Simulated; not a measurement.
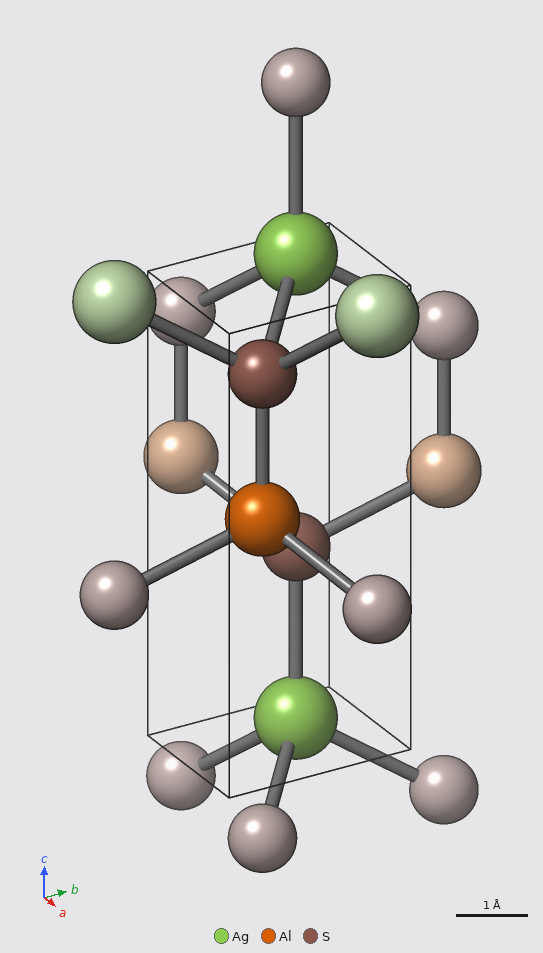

Drawn in the ball-and-stick manner and seen slightly off an axis. The parallelepiped is the conventional unit cell. Atoms outside the box are added where they are bonded to one inside, in fainter colours.

AlAgS2, space group P3m1 (No. 156), a = 3.812 Å, b = 3.812 Å, c = 6.780 Å, α = 90.00°, β = 90.00°, γ = 120.00°. The initial geometry was a structure type filled with these elements by a generator (whether the compound takes this form wasn't checked). Earlier steps of the study may have refined or changed the cell and positions. The program was used for an electronic-structure calculation on it.

This one geometry was computed with an electronic-structure code (DFT, plane waves, PAW) at six levels of theory: PBE, r2SCAN, r2SCAN0, r2SCANh, PBE with spin-orbit coupling and PBE0. It was relaxed beforehand with r2SCAN.

Which level gives the highest pressure at this volume, and what does that say about its equilibrium volume?

Answer. Highest: PBE (1.6 GPa) and PBE with spin-orbit coupling (1.5 GPa), which points to the largest equilibrium volume. Lowest, with the smallest volume: r2SCAN (0.0 GPa), r2SCAN0 (-0.4 GPa) and r2SCANh (-0.2 GPa). Levels within 0.5 GPa of each other can't be told apart.

How does the band gap change with the level of theory?

Answer. PBE: a gap of 0.15 eV, direct; PBE with spin-orbit coupling: a gap of 0.15 eV, direct; r2SCAN: a gap of 0.60 eV, direct; r2SCANh: a gap of 1.14 eV, direct; PBE0: a gap of 1.71 eV, direct; r2SCAN0: a gap of 2.00 eV, direct.

Collect the results in a table.

Answer.
| level | cutoff (eV) | k-mesh of the run's cell | gap (eV) | pressure (GPa) |
| --- | --- | --- | --- | --- |
| PBE | 420 | 12×12×4 | 0.15 | 1.6 |
| r2SCAN | 500 | 12×12×4 | 0.60 | 0.0 |
| r2SCAN0 | 500 | 6×6×4 | 2.00 | -0.4 |
| r2SCANh | 500 | 6×6×4 | 1.14 | -0.2 |
| PBE with spin-orbit coupling | 420 | 12×12×4 | 0.15 | 1.5 |
| PBE0 | 420 | 6×6×4 | 1.71 | 0.3 |

Gaps are taken on the k-mesh, the band path or extra points of each run.

Cost: 6 timed runs behind this (inputs of 4 atoms) took 22 s to 5.8 min of wall time each (median 2.8 min), on 2 threads of Arm Neoverse N1. Among them: PBE band structure, 22 s; r2SCAN single point, 34 s; PBE0 single point, 4.4 min; r2SCANh single point, 5.1 min; r2SCAN0 single point, 5.8 min. Launch command: `dft run input.yaml --threads 2 --pin off --max-ram 2211MiB --backend cpu --events-out ev --progress --plain --runs-dir out`. This isn't a like-for-like benchmark. The hosts were shared with other jobs. The program was a development build.
